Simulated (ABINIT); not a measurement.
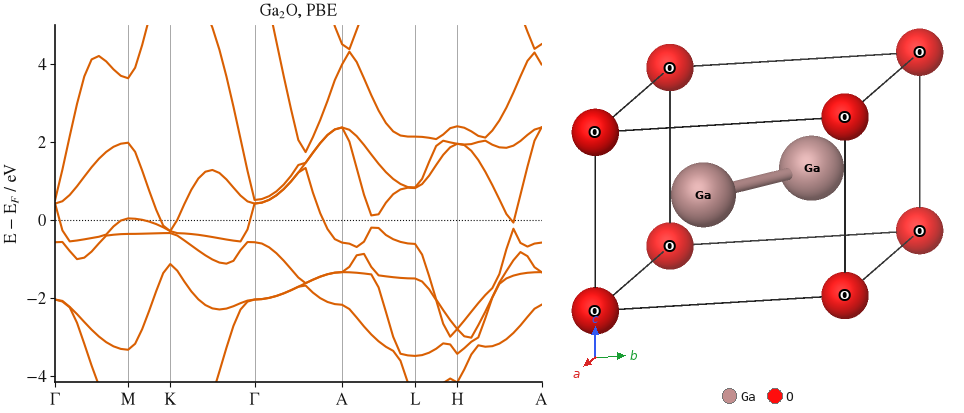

Band structure, beside the structure. Energies are counted from the Fermi level. The path runs straight from each named point to the next.

Input of the run:

```
# Datasets: ground state, then fixed potential
ndtset 2

# Pseudopotentials
pp_dirpath "./"
pseudos "Ga.GGA_PBE-JTH.xml, O.GGA_PBE-JTH.xml"

# Structure
acell 8.0080598572 8.0080598562 5.7819818899
rprim
     1.0000000000     0.0000000000     0.0000000000
    -0.5000000001     0.8660254037     0.0000000000
     0.0000000000     0.0000000000     1.0000000000
ntypat 2
znucl 31 8
natom 3
typat 1 1 2
xred
     0.6666666700     0.3333333300     0.5000000000
     0.3333333300     0.6666666700     0.5000000000
     0.0000000000     0.0000000000     0.0000000000
chkprim 0
chksymtnons 0
tolsym 1.0e-6

# Plane-wave basis
ecut 23.0
pawecutdg 45.0

# Exchange and correlation
ixc 11

# Bands and occupations
occopt 3
tsmear 0.00183747

# SCF cycle
nstep 100

# Output
iomode 3
prtwf 0
prteig 0
prtebands 0
enunit 1
prtden1 1
prtvha1 1
prtvclmb1 1
prtpot1 1

# Dataset 1
kptopt1 1
ngkpt1 8 8 7
nshiftk1 1
shiftk1 0.0 0.0 0.0
nband1 20
tolvrs1 1.0e-9

# Dataset 2: bands along G-M-K-G-A-L-H-A
iscf2 -2
getden2 1
nband2 24
nbdbuf2 2
tolwfr2 1.0e-12
kptopt2 -7
ndivsm2 6
prteig2 1
kptbounds2
     0.0000000000     0.0000000000     0.0000000000
     0.5000000000     0.0000000000     0.0000000000
     0.3333333333     0.3333333333     0.0000000000
     0.0000000000     0.0000000000     0.0000000000
     0.0000000000     0.0000000000     0.5000000000
     0.5000000000     0.0000000000     0.5000000000
     0.3333333333     0.3333333333     0.5000000000
     0.0000000000     0.0000000000     0.5000000000
```

System: AlB2-type Ga₂O, space group P6/mmm, 3 atoms in the cell, cell taken from the last step of an earlier PBE relaxation by this program, which needn't have reached its minimum.

Method: PBE, JTH PAW PBE v2.0, no spin polarisation, no spin-orbit coupling, 8×8×7 k mesh, 626 eV cutoff, Fermi-Dirac smearing of 0.05 eV (ABINIT 10.8.3 (patched build)).

Is there a gap at the Fermi level?

A metal: bands cross the Fermi level along this path.

Which levels at Γ lie nearest to the Fermi level?

At Γ the nearest levels lie 0.58 eV below and 0.41 eV above the Fermi level.

The k mesh is thin for a metal, so its Fermi level is uncertain by some hundredths of an eV. The cell was built by a generator and needn't be a form met in nature. Bands are joined in order of energy, so crossings between the computed points show as kinks or gaps.

The PBE band structure behind this (3 atoms in its input) took 91 s of wall time on one thread of Arm Neoverse V2. The command was `abinit run.abi > log 2>&1`. The host was shared, so the time is rough.
